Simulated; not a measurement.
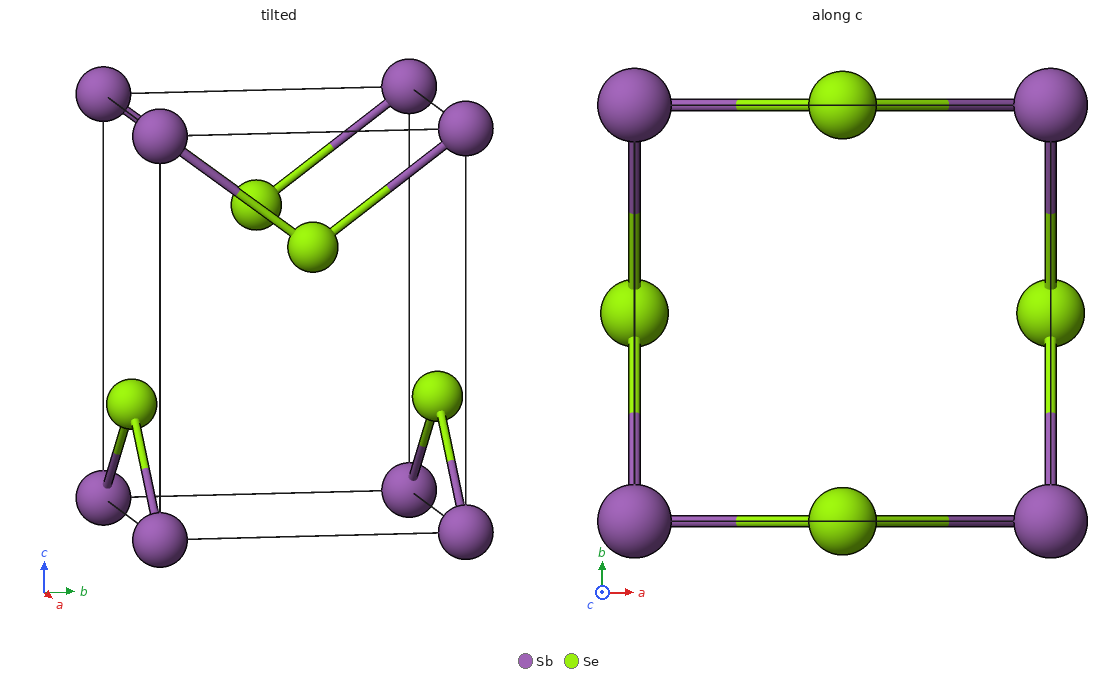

Ball-and-stick representation of a periodic structure, projected slightly off an axis and along the c axis. One conventional unit cell is framed, with atoms on its boundary repeated. Cell: a = 4.25 Å, b = 4.25 Å, c = 5.57 Å, α = 90.00°, β = 90.00°, γ = 90.00°.

The structure comes from a structure type filled with these elements by a generator (whether the compound takes this form wasn't checked). Earlier steps of the study may have refined or changed the cell and positions. It went into a calculation with the program.

Q: State composition, symmetry and coordination.

A: Chemical formula SbSe2. It is primitive tetragonal, space group P-4m2 (No. 115). Atoms per cell: 3 (1 Sb, 2 Se). Sb is coordinated by four Se in a tetrahedral arrangement at about 2.6 Å. The neighbours of Se are two Sb in a bent arrangement at about 2.6 Å. The contacts within bonding distance build SbSe2 layers parallel to (001).

Electronic-structure method: unnamed code, DFT PBE, scalar-relativistic, plane waves, PAW. Parameters: a 420 eV plane-wave basis, 12×12×8 k-points, Gaussian smearing of 0.1 eV, no spin polarisation.

Q: Is it conducting or gapped at this level?

A: No gap: in this calculation bands cross the Fermi level.

Q: List the Bader charges.

A: Sb +0.93 e; Se -0.47 e.

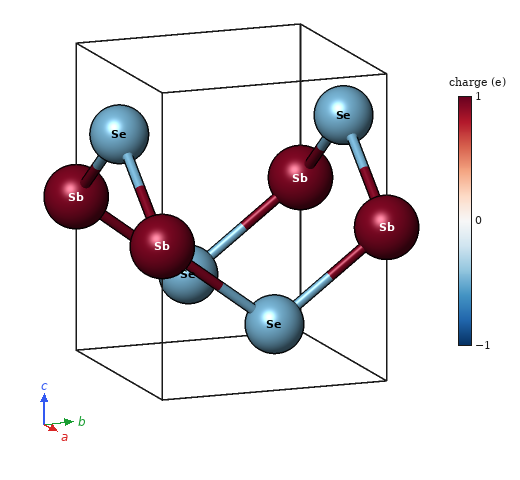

The atoms coloured by those charges. The run's cell of 3 atoms is drawn, so axes and origin can differ from the first picture.

Q: Is this the optimised geometry for these settings?

A: Yes. All forces vanish to within 0.01 eV/Å. The pressure is 0.0 GPa, close to zero.

The PBE single point behind this (3 atoms in its input) needed 2.4 min of wall time on one thread of Arm Neoverse V1, with a peak memory of 0.7 GiB. Launch command: `dft run input.yaml --threads 1 --pin off --max-ram 2560MiB --backend cpu --events-out ev --progress --plain --runs-dir out`. The host was shared with other jobs. The program was a development build.
